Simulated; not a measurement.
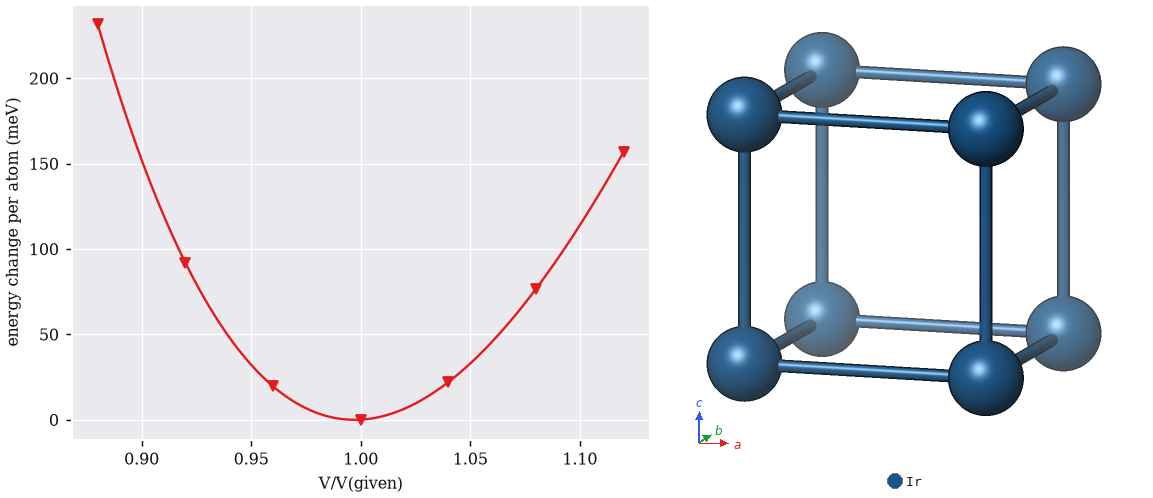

Plotted: energy change per atom against V/V(given) for Ir, space group Pm-3m (No. 221). The conventional cell is drawn beside the plot.

Structure:
```yaml
crystal:
  lattice:
    - [2.57257, 0.00000, 0.00000]
    - [0.00000, 2.57257, 0.00000]
    - [0.00000, 0.00000, 2.57257]
  atoms:
    - { symbol: Ir, position: [0.00000, 0.00000, 0.00000] }
```

How it was computed, with an electronic-structure code: plane-wave DFT, scalar-relativistic PAW made under PBE with cores redone for the functional, no dispersion; the given relaxed cell is scaled uniformly, energy at zero smearing counts from the unscaled cell, pressure at the given Fermi-Dirac smearing is positive in compression. Level: PBE, no spin polarisation.

wave cutoff 420 eV; smearing width 0.1 eV; k mesh 20×20×20.

V(given) is 17.03 Å³/atom.

From this curve and the settings, what does the calculation give for the pressure at the same points?

The pressure falls from 42.43 GPa at V/V(given) 0.88 to −20.96 GPa at 1.12, and changes sign near 1.00.

| V/V(given) | pressure (GPa) |
| --- | --- |
| 0.88 | 42.43 |
| 0.92 | 24.67 |
| 0.96 | 10.68 |
| 1.00 | −0.32 |
| 1.04 | −8.96 |
| 1.08 | −15.72 |
| 1.12 | −20.96 |

Timing: 7 timed runs behind this (PBE equation of state) needed 6.9 to 9.4 s of wall time each (median 7.9 s), on one thread (processor not recorded). The program was a development build.
